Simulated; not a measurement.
# How the conductance of W/AlN/Mo changes with thickness

Aim: the conductance of W/AlN/Mo junctions as the barrier thickens. The lower electrode is W bcc(001), the upper one Mo bcc(001); the barrier is AlN zinc blende(001) (Al and Al faces). In the first transport cell, after relaxation, the nearest pair of electrode and barrier is W–Al at 2.82 Å, at a slant, at the lower face and Mo–Al at 2.78 Å, at a slant, at the upper one. All share a net of side 3.17 Å, which strains the lower electrode by +0.0 %, the upper one by +0.6 % and the barrier by +1.9 %, against typed lattice constants near PBE's. The first steps treat the bulk electrodes alone.

Main program and level: unnamed code; PBE DFT, plane waves, PAW files, in the first sound run; inputs show where later runs differ.

### Step 1. The starting structure

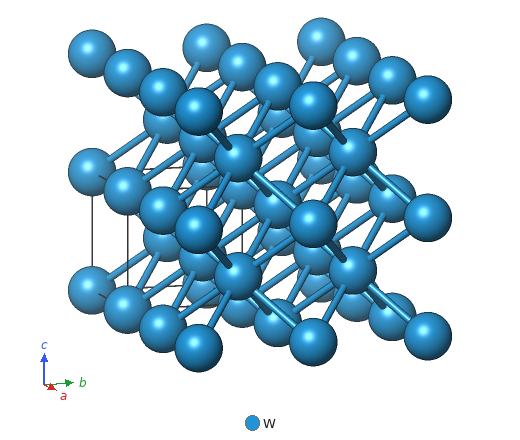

The starting structure, seen slightly off an axis (tungsten blue). 3×2×2 cells are drawn. Some periodic images of atoms are drawn too.

### Step 2. Layer spacing of the electrode, electrode W bcc(001)

The electrode is held to the junction's net and relaxed along the normal; its spacing is used for the ideal lead layers.

The input, input.yaml:

```yaml
crystal:
  lattice:
    - [3.17, 0.0, 0.0]
    - [0.0, 3.17, 0.0]
    - [0.0, 0.0, 3.17]
  atoms:
    - { symbol: W, position: [0.0, 0.0, 0.0] }
    - { symbol: W, position: [0.5, 0.5, 0.5] }
kpoints:
  mp_grid: { grid: [10, 10, 10] }
scf:
  occupations: { method: fermi_dirac, width: 0.1 }
  max_iter: 150
hamiltonian:
  xc: pbe
relax:
  f_tol: 0.01
  max_steps: 40
  cell: { fix: [a, b, angles] }
```

Started as:

```sh
$ dft run input.yaml --threads 4 --pin off --max-ram 12288MiB --backend cpu --events-out ev --progress --plain --runs-dir out
```

Numbers of over 12 decimals in the logs are rounded to 6 here.

What it wrote:

```text
Warning: crystal.symmetry: narrowed to the stabiliser of the fixed cell quantities (relax.cell.fix) — unitary ops 96 → 32. The narrowing is safe, since a smaller group never makes results wrong: the run goes on under it, on as many k-points as the starting group would need, or more. Excluded: 64 operations that would move a fixed cell quantity at a test strain (relax.cell.fix fixes a, b, alpha, beta, gamma). The cell can leave their symmetry as it relaxes.
Engine: dft, aarch64-unknown-linux-gnu
Pseudopotentials: kind: paw
Pseudopotential: W, paw, valence charge 14, recommended cutoff 420 eV (normal), W.paw
Functional definition: PBE
  parameter kappa = 0.804
  parameter beta = 0.066725
  exchange = pbe_x(kappa = kappa, mu = beta*pi^2/3)
  correlation = pbe_c(beta = beta)
Crystal: 2 atoms, lattice volume = 31.855 Å³
Basis set: ecut = 420 eV, 619 PW (Γ), exchange–correlation on 48×48×48 points (8 copies of the dense FFT grid, shifted against one another)
Bands: 18, of which v1, the nominal top of the filled ones, is band 14 counted from 1 (13 counted from 0)
Symmetry: 32 space group operations
k-points: 126 of 1000
Non-local potential: W, projectors of the file, l = 0: 3, l = 1: 2, l = 2: 2, l = 3: 1
PAW form: soft (Blöchl's): semilocal exchange-correlation on the pseudo side does not see the compensation charge
PAW one-centre angular grid: W, 590 points (default); XC on 64 Gauss nodes
Initial density: superposition of atomic densities (neutral atoms: chi_scale 0, normalization atom), corrected by the library's trained network
Initial wavefunctions: pseudopotential atomic-orbital guess
Functional: x = pbe(κ = 0.804, μ = 0.219515), c = pbe(β = 0.066725)
SCF iter   1: F=—  HF=-20769.658189 eV  |F-HF|=—  |Δ(HF+E_count)|=         —  Δρ=1.65e-3  dr2=3.03e-4  ethr=1.77e-3  ⟨swp⟩=5.0  Hψ=9307  notcnv=0
preconditioner: auto → none  [metal: Δε(μ)=0.165 eV  Ē_g=5.609 eV  σ=0.100 eV  W_gap=0.38  n_scr=6 (ndim 8)  ℏωp=22.8 eV  f_vac=0.000  D(μ)=0.81/eV (n_scr^D=6)  sad-step TF]
SCF iter   2: F=—  HF=-20769.659035 eV  |F-HF|=—  |Δ(HF+E_count)|=   8.46e-4  Δρ=1.01e-3  dr2=1.26e-4  ethr=1.08e-6  ⟨swp⟩=2.4  Hψ=5081  notcnv=0
SCF iter   3: F=—  HF=-20769.659093 eV  |F-HF|=—  |Δ(HF+E_count)|=   5.81e-5  Δρ=2.69e-4  dr2=1.21e-5  ethr=4.48e-7  ⟨swp⟩=2.0  Hψ=3899  notcnv=0
SCF iter   4: F=—  HF=-20769.659083 eV  |F-HF|=—  |Δ(HF+E_count)|=   1.02e-5  Δρ=1.07e-4  dr2=1.50e-6  ethr=4.31e-8  ⟨swp⟩=3.0  Hψ=4141  notcnv=0
iter 5 did not close the SCF: its close was put off for the readings that it lacked (scf_convergence_deferred on its scf_iter line)
SCF iter   5: F=-20769.659082 eV  HF=-20769.659082 eV  |F-HF|=1.30e-9  |Δ(HF+E_count)|=   4.22e-7  Δρ=5.40e-6  dr2=4.92e-9  ethr=5.37e-9  ⟨swp⟩=2.1  Hψ=3786  notcnv=0
SCF iter   6: F=-20769.659082 eV  HF=-20769.659082 eV  |F-HF|=2.55e-10  |Δ(HF+E_count)|=  1.56e-10  Δρ=1.63e-6  dr2=3.26e-10  ethr=1.76e-11  ⟨swp⟩=1.7  Hψ=6970  notcnv=0
SCF 1 converged in 6 iterations: F = -20769.659082 eV  dr2 = 3.26e-10
  greatest PAW one-centre occupation: 1.000 electrons in one spin orbital (limit 2), on the W atom at site 1 (counted from 0), in its partial waves of l = 0
relax step   1: F+E_penalty+E_count = -20769.65908245 eV  Δ(F+E_penalty+E_count) = +0.000e0 eV  max|allowed force component| = 8.875e-30 eV/Å  Δτ_max = 0.0000 Å  P = +4.091 GPa  Ω = 31.855 Å³  fix = [a, b, alpha, beta, gamma]  reactions: a +4.091, b +4.091 GPa  (6 SCF iters, dr2 threshold 1.00e-7 eV, accepted)
Crystal: 2 atoms, lattice volume = 32.844 Å³
Basis set: ecut = 420 eV, 643 PW (Γ), exchange–correlation on 48×48×48 points (8 copies of the dense FFT grid, shifted against one another)
Initial density: handed on by an earlier stage of this run
Initial wavefunctions: those handed on with the density
iter 1 solved again at ethr=4.33e-6 eV; its pass at ethr=3.10e-3 eV (dr2=1.21e-3 eV) is discarded
SCF iter   1: F=—  HF=-20769.634556 eV  |F-HF|=—  |Δ(HF+E_count)|=         —  Δρ=3.27e-3  dr2=1.28e-3  ethr=4.33e-6  ⟨swp⟩=2.6  Hψ=14407  notcnv=0
preconditioner: auto → none  [metal: Δε(μ)=0.021 eV  Ē_g=5.422 eV  σ=0.100 eV  W_gap=0.05  n_scr=6 (ndim 8)  ℏωp=22.4 eV  f_vac=0.000  D(μ)=0.90/eV (n_scr^D=6)]
SCF iter   2: F=—  HF=-20769.634516 eV  |F-HF|=—  |Δ(HF+E_count)|=   3.99e-5  Δρ=1.55e-3  dr2=2.61e-4  ethr=4.33e-6  ⟨swp⟩=1.0  Hψ=2270  notcnv=0
SCF iter   3: F=—  HF=-20769.634553 eV  |F-HF|=—  |Δ(HF+E_count)|=   3.77e-5  Δρ=1.40e-4  dr2=2.20e-6  ethr=9.33e-7  ⟨swp⟩=1.0  Hψ=2270  notcnv=0
SCF iter   4: F=—  HF=-20769.634553 eV  |F-HF|=—  |Δ(HF+E_count)|=   5.63e-7  Δρ=1.26e-5  dr2=3.06e-8  ethr=7.87e-9  ⟨swp⟩=2.7  Hψ=3701  notcnv=0
iter 5 did not close the SCF: its close was put off for the readings that it lacked (scf_convergence_deferred on its scf_iter line)
SCF iter   5: F=-20769.634553 eV  HF=-20769.634553 eV  |F-HF|=7.02e-10  |Δ(HF+E_count)|=   8.73e-9  Δρ=4.30e-6  dr2=1.39e-9  ethr=1.09e-10  ⟨swp⟩=2.0  Hψ=3825  notcnv=0
SCF iter   6: F=-20769.634553 eV  HF=-20769.634553 eV  |F-HF|=1.82e-11  |Δ(HF+E_count)|=  7.46e-10  Δρ=5.54e-7  dr2=2.42e-11  ethr=4.98e-12  ⟨swp⟩=1.1  Hψ=5207  notcnv=0
SCF 2 converged in 6 iterations: F = -20769.634553 eV  dr2 = 2.42e-11
relax step   2: F+E_penalty+E_count = -20769.63455280 eV  Δ(F+E_penalty+E_count) = +2.453e-2 eV  max|allowed force component| = 1.578e-30 eV/Å  Δτ_max = 0.0000 Å  P = -4.963 GPa  Ω = 32.844 Å³  energy of the carried Pulay correction = -4.625e-4 eV  fix = [a, b, alpha, beta, gamma]  (6 SCF iters, dr2 threshold 2.00e-7 eV, rejected (line search))
Crystal: 2 atoms, lattice volume = 32.119 Å³
iter 1 solved again at ethr=2.24e-6 eV; its pass at ethr=3.10e-3 eV (dr2=6.28e-4 eV) is discarded
SCF iter   1: F=—  HF=-20769.661980 eV  |F-HF|=—  |Δ(HF+E_count)|=         —  Δρ=2.39e-3  dr2=6.54e-4  ethr=2.24e-6  ⟨swp⟩=2.5  Hψ=14236  notcnv=0
preconditioner: auto → none  [metal: Δε(μ)=0.132 eV  Ē_g=5.560 eV  σ=0.100 eV  W_gap=0.31  n_scr=6 (ndim 8)  ℏωp=22.7 eV  f_vac=0.000  D(μ)=0.81/eV (n_scr^D=6)]
SCF iter   2: F=—  HF=-20769.661961 eV  |F-HF|=—  |Δ(HF+E_count)|=   1.88e-5  Δρ=1.14e-3  dr2=1.35e-4  ethr=2.24e-6  ⟨swp⟩=1.0  Hψ=2270  notcnv=0
SCF iter   3: F=—  HF=-20769.661980 eV  |F-HF|=—  |Δ(HF+E_count)|=   1.92e-5  Δρ=9.92e-5  dr2=1.05e-6  ethr=4.80e-7  ⟨swp⟩=1.0  Hψ=2270  notcnv=0
SCF iter   4: F=—  HF=-20769.661979 eV  |F-HF|=—  |Δ(HF+E_count)|=   1.59e-6  Δρ=9.46e-6  dr2=1.46e-8  ethr=3.74e-9  ⟨swp⟩=2.6  Hψ=3736  notcnv=0
SCF iter   5: F=—  HF=-20769.661979 eV  |F-HF|=—  |Δ(HF+E_count)|=   3.00e-9  Δρ=3.26e-6  dr2=7.42e-10  ethr=5.21e-11  ⟨swp⟩=2.0  Hψ=3839  notcnv=0
SCF iter   6: F=-20769.661979 eV  HF=-20769.661979 eV  |F-HF|=7.28e-12  |Δ(HF+E_count)|=  4.40e-10  Δρ=3.38e-7  dr2=8.27e-12  ethr=1.00e-12  ⟨swp⟩=5.0  Hψ=10901  notcnv=0
SCF 3 converged in 6 iterations: F = -20769.661979 eV  dr2 = 8.27e-12
relax step   3: F+E_penalty+E_count = -20769.66197866 eV  Δ(F+E_penalty+E_count) = -2.896e-3 eV  max|allowed force component| = 1.972e-31 eV/Å  Δτ_max = 0.0000 Å  P = +1.497 GPa  Ω = 32.119 Å³  energy of the carried Pulay correction = -1.248e-4 eV  fix = [a, b, alpha, beta, gamma]  reactions: a +2.435, b +2.435 GPa  (6 SCF iters, accepted)
[...]
relax step   4: F+E_penalty+E_count = -20769.66201674 eV  Δ(F+E_penalty+E_count) = -3.808e-5 eV  max|allowed force component| = 3.796e-30 eV/Å  Δτ_max = 0.0000 Å  P = +1.718 GPa  Ω = 32.096 Å³  energy of the carried Pulay correction = -1.140e-4 eV  fix = [a, b, alpha, beta, gamma]  reactions: a +2.577, b +2.577 GPa  (6 SCF iters, dr2 threshold 2.00e-7 eV, accepted)
Initial wavefunctions: pseudopotential atomic-orbital guess (no wavefunctions were taken with the density)
iter 1 solved again at ethr=1.40e-8 eV; its pass at ethr=3.10e-3 eV (dr2=3.92e-6 eV) is discarded
SCF iter   1: F=—  HF=-20769.662138 eV  |F-HF|=—  |Δ(HF+E_count)|=         —  Δρ=2.64e-5  dr2=3.15e-8  ethr=1.40e-8  ⟨swp⟩=3.8  Hψ=16789  notcnv=0
SCF iter   2: F=—  HF=-20769.662135 eV  |F-HF|=—  |Δ(HF+E_count)|=   3.38e-6  Δρ=1.30e-5  dr2=6.95e-9  ethr=1.12e-10  ⟨swp⟩=2.9  Hψ=4211  notcnv=0
SCF iter   3: F=—  HF=-20769.662135 eV  |F-HF|=—  |Δ(HF+E_count)|=   4.70e-9  Δρ=8.39e-7  dr2=7.43e-11  ethr=2.48e-11  ⟨swp⟩=2.9  Hψ=4159  notcnv=0
iter 4 did not close the SCF: its close was put off for the readings that it lacked (scf_convergence_deferred on its scf_iter line)
SCF iter   4: F=-20769.662135 eV  HF=-20769.662135 eV  |F-HF|=3.64e-12  |Δ(HF+E_count)|=  3.64e-11  Δρ=1.92e-7  dr2=3.08e-12  ethr=1.00e-12  ⟨swp⟩=1.5  Hψ=2777  notcnv=0
iter 5 did not close the SCF: its close was put off for the readings that it lacked (scf_convergence_deferred on its scf_iter line)
SCF iter   5: F=-20769.662135 eV  HF=-20769.662135 eV  |F-HF|=3.64e-12  |Δ(HF+E_count)|=  3.64e-12  Δρ=2.84e-8  dr2=9.25e-14  ethr=1.00e-12  ⟨swp⟩=1.0  Hψ=2268  notcnv=0
iter 6 did not close the SCF: its close was put off for the readings that it lacked (scf_convergence_deferred on its scf_iter line)
SCF iter   6: F=-20769.662135 eV  HF=-20769.662135 eV  |F-HF|=7.28e-12  |Δ(HF+E_count)|=  3.64e-12  Δρ=3.89e-9  dr2=1.45e-15  ethr=1.00e-12  ⟨swp⟩=1.0  Hψ=2268  notcnv=0
iter 7 did not close the SCF: its close was put off for the readings that it lacked (scf_convergence_deferred on its scf_iter line)
SCF iter   7: F=-20769.662135 eV  HF=-20769.662135 eV  |F-HF|=1.09e-11  |Δ(HF+E_count)|=  1.09e-11  Δρ=5.91e-10  dr2=1.16e-16  ethr=1.00e-12  ⟨swp⟩=1.0  Hψ=2268  notcnv=0
SCF iter   8: F=-20769.662135 eV  HF=-20769.662135 eV  |F-HF|=3.64e-12  |Δ(HF+E_count)|=  1.82e-11  Δρ=8.17e-11  dr2=1.59e-18  ethr=1.00e-12  ⟨swp⟩=2.2  Hψ=5729  notcnv=0
SCF 5 converged in 8 iterations: F = -20769.662135 eV  dr2 = 1.59e-18
relax step   5: F+E_penalty+E_count = -20769.66213493 eV  Δ(F+E_penalty+E_count) = -1.182e-4 eV  max|allowed force component| = 1.578e-30 eV/Å  Δτ_max = 0.0000 Å  P = +1.717 GPa  Ω = 32.096 Å³  fix = [a, b, alpha, beta, gamma]  reactions: a +2.576, b +2.576 GPa  stress off target by 3.58e-4 GPa on what of the cell is left free  SCF on the basis re-selected at this cell (its energy is not comparable with the rows above)  (8 SCF iters)
basis re-selected at this cell: Δ(F+E_penalty+E_count) = -1.182e-4 eV, ΔP = -0.001 GPa vs the last step (what re-selecting the basis moved, of the pressure what is left beyond the Pulay correction that the steps carried, after the strain that the cell walked since its last selection, with what the two solves' SCF thresholds leave and, on support functions, any second-order correction that the steps lacked; it is no m [...]
SCF converged after 8 iterations
Free energy (F): -20769.662135 eV
Harris-Foulkes:  -20769.662135 eV  (|F-HF|=3.64e-12)
Internal energy: -20769.634300 eV  (E = F + TS)
E sigma→0 (E₀):  -20769.648217 eV
Entropy (-TS):   -0.027835 eV (-13.917 meV/atom)
Fermi energy:    22.295164 eV
--- Per-component energies (eV) ---
  E_band       = -171.309411
  E_kinetic    = 899.528471
  E_local      = -1214.069933  (includes V_loc(G=0)·N_el)
  E_nonlocal   = 0.543098
  E_hartree    = 434.996127
  E_xc         = -533.852014
  E_vxc        = -477.538395  (∫ρ·V_xc dr)
  E_paw        = -17124.812304  (= ΣΔE_a)
  E_vpaw       = -249.764784  (= ΣTr[D̂ρ^β])
  E_aug_tail   = -0.000123  (compensation charges beyond the density's cutoff)
  E_ewald      = -3231.967623
  E_smearing   = -0.027835  (= −TS)
  E_closure    = 0.000000  (closes the sum)
  Σ components = -20769.662135   (vs F -20769.662135, Δ=0.00e0)
--- Forces (eV/Å), atoms counted from 1 ---
  atom   1  W      0.00000000     0.00000000     0.00000000
  atom   2  W      0.00000000     0.00000000    -0.00000000
  max |Σ_I F_I| component: 1.38e-29 eV/Å
--- Stress (GPa, compression-positive) ---
        2.575542       0.000000       0.000000
        0.000000       2.575542       0.000000
        0.000000       0.000000      -0.000358
  P = ⅓ Tr σ = 1.7169 GPa (17.169 kbar)
--- Relaxed structure (4 steps of the walk, 3 accepted, 1 SCFs on fresh bases) ---
  F+E_penalty+E_count = -20769.66213493 eV   max|allowed force component| = 1.578e-30 eV/Å   (the final SCF, on the basis selected at the relaxed cell)
  cell:  # Å, volume = 32.0960 Å³
    - [3.17, 0, 0.0]
    - [0, 3.17, 0.0]
    - [0.0, 0.0, 3.193983]
  atoms:
    - { symbol: W, position: [0.0, 0.0, 0.0] }
    - { symbol: W, position: [0.5, 0.5, 0.500000] }
```

The job ended after 4.7 s (4 threads of Arm Neoverse V1, shared host; peak memory 0.35 GiB; 17 s of CPU time).

The steps of the relaxation:

```
step  energy less that of the first step (eV)  largest force component (eV/Å)  pressure (GPa)  volume (Å³)
   1                                   0.0000                          0.0000            4.09        31.86
   2                                   0.0245                          0.0000           -4.96        32.84
   3                                  -0.0029                          0.0000            1.50        32.12
   4                                  -0.0029                          0.0000            1.72        32.10
  5*                                  -0.0031                          0.0000            1.72        32.10
```

Relaxation steps marked * repeat the geometry before them on a plane-wave basis chosen anew for their cell, so energy and pressure can jump there. Relaxation step 2 was tried and not accepted.

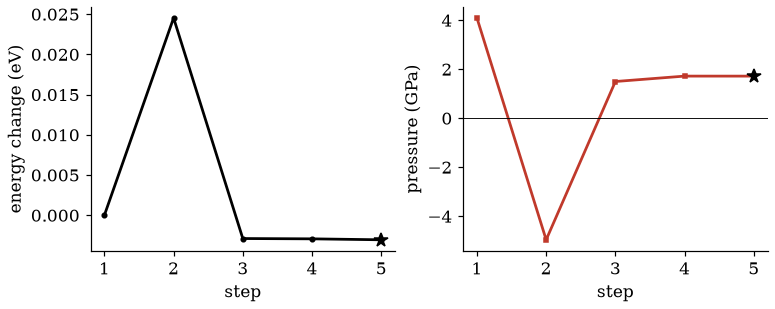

Energy and pressure along the relaxation. Stars mark steps on a basis chosen anew.

```
     cell as run  before  after  change
           a (Å)   3.170  3.170  +0.0 %
           b (Å)   3.170  3.170  +0.0 %
           c (Å)   3.170  3.194  +0.8 %
volume (Å³/atom)   15.93  16.05  +0.8 %
```

Final coordinates:

```
W
1.0
     3.17000    0.00000    0.00000
     0.00000    3.17000    0.00000
     0.00000    0.00000    3.19398
W
2
Direct
  0.00000 0.00000 0.00000
  0.50000 0.50000 0.50000
```

Numbers from this step:

```yaml
free_energy: -20769.6621 eV
fermi_energy: 22.30 eV
pressure: 1.717 GPa
```

The cell grew by 0.8 % in volume.

(Continued in part 2 of 8.)

[Logs are printed without paths, hosts, clocks, repeated set-up lines and the standing remarks that a program may print on its own settings, such as how far it seeks lower states.]

[Hosts, paths, dates, database ids (printed as entryN), source tags and the programs' standing remarks are cut or masked in the printed files.]
